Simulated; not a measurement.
Take the following structure.

Space group P6/mmm (No. 191). a = 4.281 Å, b = 4.281 Å, c = 2.621 Å, α = 90.00°, β = 90.00°, γ = 120.00°
```tsv
atom	site	symmetry	x	y	z
Rh	1a	6/mmm	0.0000	0.0000	0.0000
Rh	2d	-6m2	0.3333	0.6667	0.5000
```

What crystal do these data define?

The element is rhodium. Space group: P6/mmm (No. 191). Lattice: primitive hexagonal. In terms of structure types, this is ω phase (AlB₂-like). The cell holds three atoms. Counting atoms within bonding range gives coordination numbers of Rh 2 to 5 (mean 4.0). Some metal-metal contacts may not be counted.

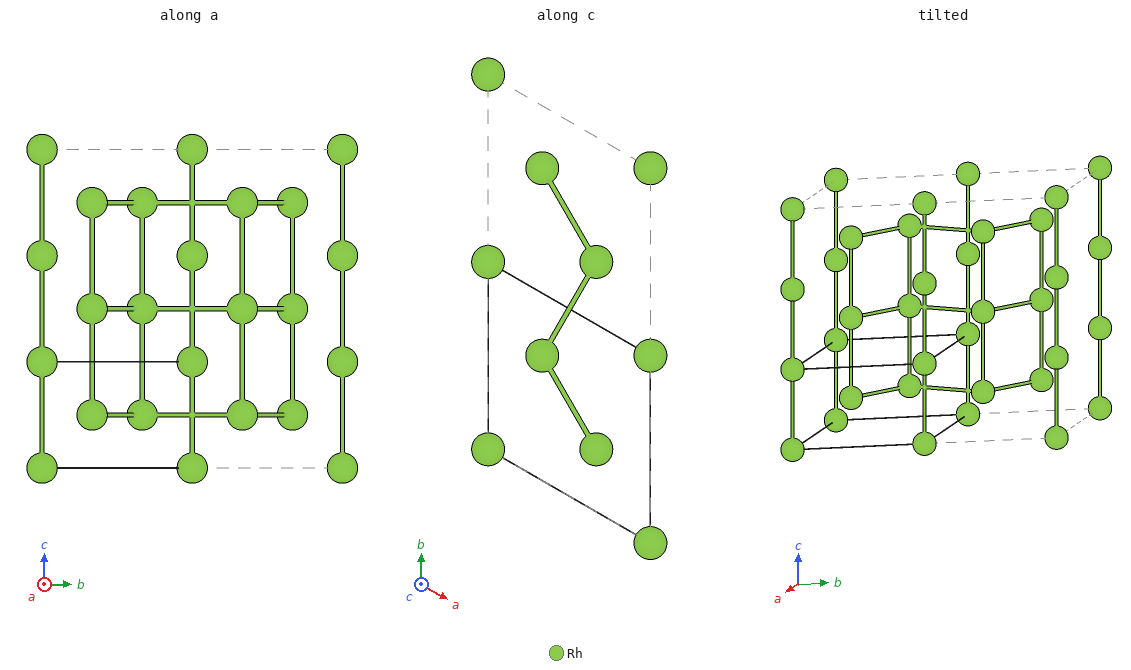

View along the a axis, along the c axis and slightly off an axis, drawn as a ball-and-stick model. The picture spans 1×2×3 cells, one conventional unit cell being drawn with solid lines.

The cell started as a textbook structure type filled with this element (whether it is the usual form wasn't checked). The geometry was optimised with DFT PBEsol, scalar-relativistic, plane waves, PAW.

The PBEsol cell relaxation behind this (3 atoms in its input) needed 37 s on one thread (processor not recorded). The program was a development build.
